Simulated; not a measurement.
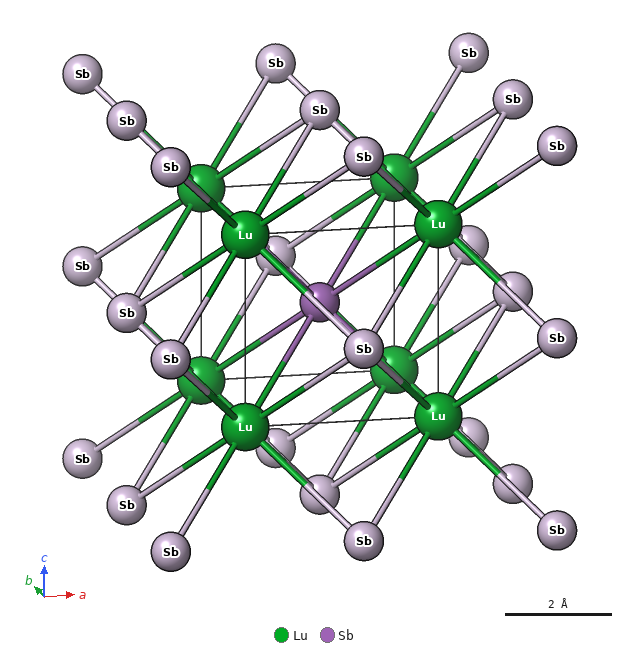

View slightly off an axis, drawn as a ball-and-stick model. Thin lines show the conventional unit cell, with boundary atoms drawn in all their periodic places. Bonds that leave the box are completed with the atoms at their other ends, in fainter colours.

LuSb, caesium chloride (CsCl, B2) type, space group Pm-3m (No. 221), a = 3.740 Å, b = 3.740 Å, c = 3.740 Å, α = 90.00°, β = 90.00°, γ = 90.00°. It goes back to a structure type filled with these elements by a generator (whether the compound takes this form wasn't checked). Earlier steps of the study, as a rule a relaxation of our own, may have changed the cell and positions, so they can lie some per cent off the listed ones. It was run through an electronic-structure code as a DFT input.

This one geometry was computed with an electronic-structure code (DFT, plane waves, PAW) at five levels of theory: PBEsol, LDA, PBE, r2SCAN and PBE with spin-orbit coupling.

Question: Which level gives the highest pressure at this volume, and what does that say about its equilibrium volume?

Answer: Highest: PBE (-0.1 GPa) and PBE with spin-orbit coupling (-0.4 GPa), which points to the largest equilibrium volume. Lowest, with the smallest volume: LDA (-5.5 GPa). Levels within 0.5 GPa of each other can't be told apart.

Question: How does the band gap change with the level of theory?

Answer: All levels give a metal.

Question: Collect the results in a table.

Answer:
| level | cutoff (eV) | k-mesh of the run's cell | gap (eV) | pressure (GPa) |
| --- | --- | --- | --- | --- |
| PBEsol | 420 | 10×10×10 | metal | -3.3 |
| LDA | 420 | 10×10×10 | metal | -5.5 |
| PBE | 420 | 10×10×10 | metal | -0.1 |
| r2SCAN | 500 | 10×10×10 | metal | -0.9 |
| PBE with spin-orbit coupling | 420 | 10×10×10 | metal | -0.4 |

Gaps are taken on the k-mesh, the band path or extra points of each run.

Wall-clock times with 2 atoms in the input: PBE single point, 3.1 s; LDA single point, 3.8 s; PBEsol single point, 3.9 s; r2SCAN single point, 7.6 s; PBE single point with spin-orbit coupling, 27 s. They ran on 2 threads of Arm Neoverse V1. Launch command: `dft run input.yaml --threads 2 --pin off --max-ram 2662MiB --backend cpu --events-out ev --progress --plain --runs-dir out`. Each time covers all that its run computed. The hosts were shared with other jobs. The program was a development build.
